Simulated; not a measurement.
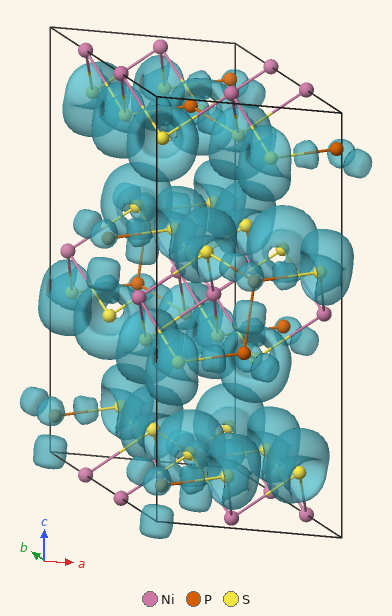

Figure. NiPS₃. Isosurface of the ELF at 0.8 (cyan), seen slightly off an axis. Only the valence region is drawn (cores and ρ < 0.01 e/Å³ removed). Sticks mark near contacts.

Space group C2/m; not relaxed (largest force 0.6 eV/Å); the SCF solution may not be the lowest one; the program warned that another magnetic order may lie lower; spin-polarised.

All numbers below come from DFT PBEsol, scalar-relativistic, plane waves, PAW.

In a PAW calculation such maps are meaningful between the atoms, not at the nuclei.

Question: Describe the localisation domains.

Answer: The ELF exceeds this value in four regions between bonded P–P atoms, 24 regions between bonded P–S atoms and 24 regions wrapped around S (the valence shell of each), counted in one cell of 40 atoms. Any copies at cell faces, edges or corners count once. Profiles from the grid: P–S (2.03 Å): the ELF peaks at about 0.90 between the atoms. P–P (2.16 Å): the ELF peaks at about 0.95 between the atoms.

Question: How are the moments arranged in this solution?

Answer: Antiferromagnetic in this solution, which needn't be the ground state, with nearest magnetic neighbours parallel and the sign changing further off; site moments Ni: +1.1 μB (×4) and −1.1 μB (×4) in one cell of 40 atoms, with smaller moments on S (±0.10 μB).

Timing: the PBEsol single point behind this (20 atoms in its input) needed 37 s of wall time on 4 threads of Intel Xeon Platinum 8259CL (Skylake/Cascade Lake), with a peak memory of 1.8 GiB. Command: `dft run input.yaml --threads 4 --pin off --max-ram 12288MiB --backend cpu --events-out ev --progress --plain --runs-dir out`. The host was shared, so the time is rough. The program was a development build.
